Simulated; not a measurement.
ThS₂ (Fm-3m, No. 225): a calculation's starting geometry; the starting structure was generated, so it need not be a known form of this composition.

```
Th S
1.0
     7.00966    0.00000    0.00000
     0.00000    7.00966    0.00000
     0.00000    0.00000    7.00966
Th S
4 8
Cartesian
  0.0000 0.0000 0.0000
  0.0000 3.5048 3.5048
  3.5048 0.0000 3.5048
  3.5048 3.5048 0.0000
  1.7524 5.2572 5.2572
  1.7524 1.7524 5.2572
  1.7524 1.7524 1.7524
  1.7524 5.2572 1.7524
  5.2572 5.2572 1.7524
  5.2572 1.7524 1.7524
  5.2572 1.7524 5.2572
  5.2572 5.2572 5.2572
```

Q: What will a dark-field STEM-like image along [110] show? The image is simulated as a sum over atoms of Z^1.6, blurred by a 1.18 Å probe (no channelling).

A: The columns repeat on a centred rectangular net of 4.96 × 7.01 Å (plane group c2mm). The brightest columns hold 1 Th per repeat. The S columns make no clear peak of their own: they are too faint or too near a brighter column. The shortest distance between visible columns is 4.29 Å in projection (between Th columns). Along the beam the structure repeats every 4.96 Å (by the cell; the image doesn't show it).

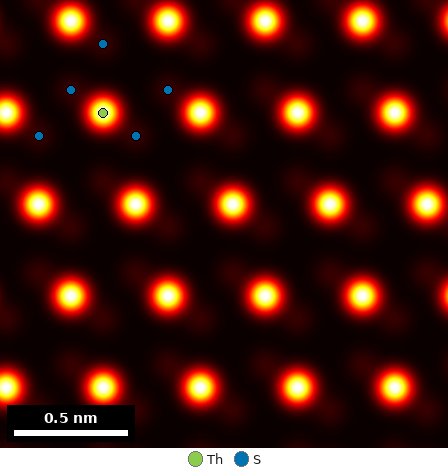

The simulated image, with the columns of the model marked in one corner.

Run time: the PBE single point behind this (3 atoms in its input) took 1.4 s (wall time) on 4 threads (processor not recorded). The program was a development build.
